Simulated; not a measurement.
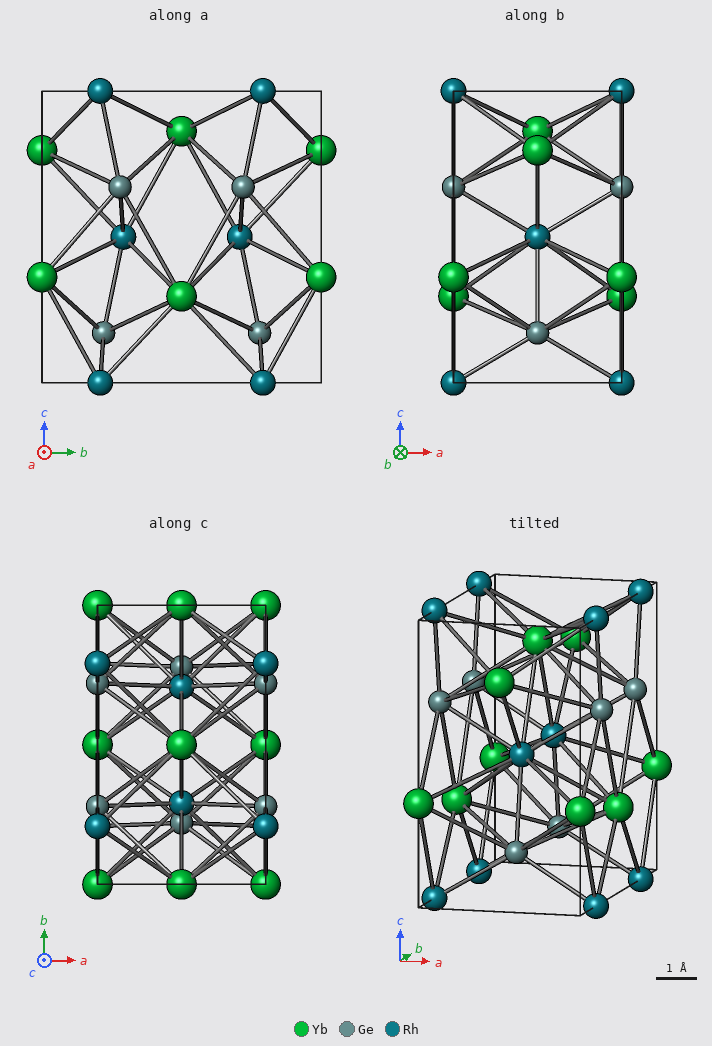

Structure drawing (ball-and-stick), viewed along the a axis, along the b axis, along the c axis and slightly off an axis. The conventional unit cell is drawn as a box.

Lattice parameters: a = 4.281 Å, b = 7.109 Å, c = 7.434 Å, α = 90.00°, β = 90.00°, γ = 90.00°.

**Put the structure into a table of Wyckoff sites, with free fractional coordinates to two decimals.**

Space group Imm2 (No. 44).
```json
{"atom": "Yb", "site": "2b", "x": "0.00", "y": "0.50", "z": "0.30"}
{"atom": "Yb", "site": "2a", "x": "0.50", "y": "0.50", "z": "0.86"}
{"atom": "Ge", "site": "4d", "x": "0.50", "y": "0.22", "z": "0.17"}
{"atom": "Rh", "site": "4d", "x": "0.00", "y": "0.79", "z": "0.00"}
```

The structure is a generated cell, made by putting these elements into a known structure type (the compound may or may not exist in this form); no relaxation was done. The program was used for an electronic-structure calculation on it.

Time and hardware: the run behind this (6 atoms in its input) took 1.7 min on one thread of Intel Xeon 6975P-C (Granite Rapids), with a peak memory of 0.9 GiB. The host was shared, so the time is rough. The program was a development build.
